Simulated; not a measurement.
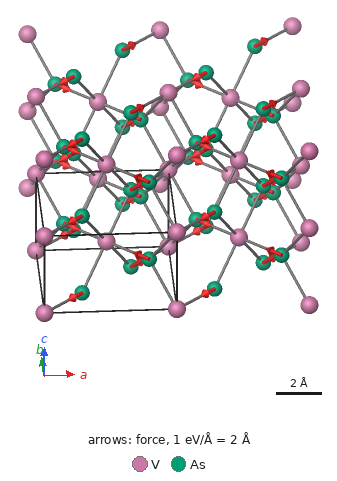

Starting geometry of solid VAs2 (a generated structure, set up in P4_2/mnm) (coarse preliminary run) with the computed forces as red arrows. The picture is a ball-and-stick view of the cell of the calculation, repeated 2 × 2 × 2 with one cell outlined, seen from a free direction.

All numbers below come from DFT PBE, scalar-relativistic, plane waves, PAW.

Input
```yaml
crystal:
  lattice:
    - [5.98147007, 0.0, 0.0]
    - [0.0, 5.98147007, 0.0]
    - [0.0, 0.0, 3.93109805]
  atoms:
    - { symbol: V, position: [0.0, 0.0, 0.0], spin: 2.0 }
    - { symbol: V, position: [0.5, 0.5, 0.5], spin: 2.0 }
    - { symbol: As, position: [0.3029069, 0.3029069, 0.0] }
    - { symbol: As, position: [0.6970931, 0.6970931, 0.0] }
    - { symbol: As, position: [0.8029069, 0.1970931, 0.5] }
    - { symbol: As, position: [0.1970931, 0.8029069, 0.5] }
basis:
  ecutwfc: 420
kpoints:
  mp_grid: { grid: [4, 4, 4] }
hamiltonian:
  xc: pbe
scf:
  occupations: { method: gaussian, width: 0.1 }
  lower_state_search: "off"
output:
  forces: true
  stress: true
  eigenvalues: true
  populations: true
magnetization:
  spin_polarized: true
relax:
  adjacent_minimum: "off"
  f_tol: 0.04
  max_steps: 70
  cell: { stress_tol: 0.4 }
```

Launched with:
```bash
dft run input.yaml --threads 1 --pin off --max-ram 2560MiB --backend cpu --events-out ev --progress --plain --runs-dir out
```

Question: What follows when this structure is relaxed?

Answer: It isn't relaxed: the largest force vector, on As atoms, is 0.49 eV/Å. The atoms end up moving mostly along the starting forces (cosine between the two patterns 1.00). After 6 accepted moves (7 points after the start) the energy has fallen by 299 meV per atom. Largest force component: 0.34 eV/Å at the start, 0.024 eV/Å at the end. The pressure goes from −8.96 to −0.11 GPa. At 1 point the geometry stayed and the basis and grid were re-selected for the new cell (energy shift of 0.4 meV per atom at most each time). The largest moves relative to the cell, 0.15 Å, are those of As3, As4, As5 and As6. As5 goes along [−1 1 0]. V stays in place. The drawn cell changes as follows: a = b 5.981 → 6.125 Å (+2.4 %), c 3.931 → 3.140 Å (−20.1 %); the volume changes by −16.3 %. Among the contacts that change: As3–As3 3.931 → 3.140 Å, V1–As5 2.577 → 2.433 Å, V1–As3 2.562 → 2.472 Å. Bond angles that change, for instance: V2–As3–V2 99.4° → 80.4°, As5–V1–As5 99.4° → 80.4°, As5–V1–As6 80.6° → 99.6°. The space group stays P4_2/mnm (No. 136). The program noted that the starting moments weren't kept. The run took 3.5 min on 1 thread of Arm Neoverse V1, with other jobs on the host, peak memory 0.54 GiB.

Limits of the set-up: the k-point mesh is coarse for a cell with partly filled bands.
